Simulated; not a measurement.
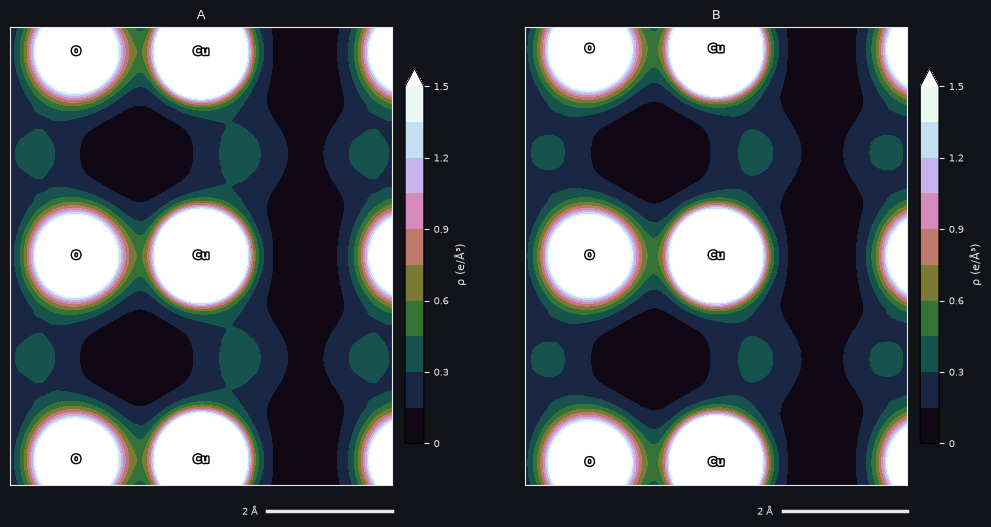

CuO. The valence pseudo-density of two cells that differ in size, on the (11̄0) plane of each (indices in the axes of the calculation cell), at one length scale and on one colour scale: B has 12.9 Å³ an atom and A 12.4.

The calculation used Kohn-Sham DFT of a periodic cell, PBE, built-in PAW.

Core electrons are frozen (PAW), and the valence fields are smoothed inside the atomic spheres.

**What changes from the larger cell to the smaller?**

From the larger cell to the smaller, the shortest Cu–O contact goes from 2.03 to 2.00 Å, and the density at its midpoint from 0.55 to 0.59 e/Å³; the pressure goes from −11 to −7 GPa.

Timing: two timed runs behind this (PBE single point) took 2.7 s of wall time each, on 2 threads of Intel Xeon Platinum 8488C (Sapphire Rapids). Shared hosts; development build.
